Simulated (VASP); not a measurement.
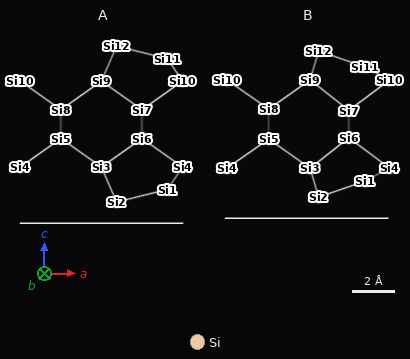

Two geometries of a slab of composition Si, drawn at one scale. One is the start of a relaxation, the other its converged end. A ball-and-stick model of the 1 × 2 repeat of the cell, outlined in the plane, without the vacuum, seen along the b axis.

Level of theory: VASP 6.6.1, Kohn-Sham DFT of a periodic cell, PBE, VASP PAW PBE potentials, recommended. Settings: plane-wave cutoff 520 eV; k-point mesh 4 × 7 × 1; occupations gaussian; smearing width 0.03 eV; no spin polarisation.

Q: Which geometry has the lower energy?

A: Structure B is the relaxed one. The run lets the atoms move in a fixed cell. The largest moves relative to the structure's centre, 0.53 Å, are those of Si1 and Si11. Si11 goes at 41° to the normal (−c side). The cell doesn't change. Among the contacts that change: Si1–Si6 3.337 → 2.936 Å, Si2–Si3 2.653 → 2.408 Å, Si11–Si12 2.500 → 2.344 Å, Si3–Si5 2.368 → 2.416 Å. Among the angles between lasting bonds that change: Si1–Si4–Si6 90.7° → 76.3°, Si3–Si2–Si3 93.6° → 106.8°, Si10–Si11–Si12 114.3° → 123.7°. Over 26 geometry steps the energy falls by 1.260 eV per cell of the calculation. The largest force component goes from 1.1 to 0.0092 eV/Å.

Cost: the PBE relaxation behind this (12 atoms in its input) took 45 min (wall time) on 4 MPI ranks of Intel Xeon Platinum 8488C (Sapphire Rapids). Launch command: `mpirun -np 4 vasp_std > vasp.out`. The host was shared, so the time is rough.
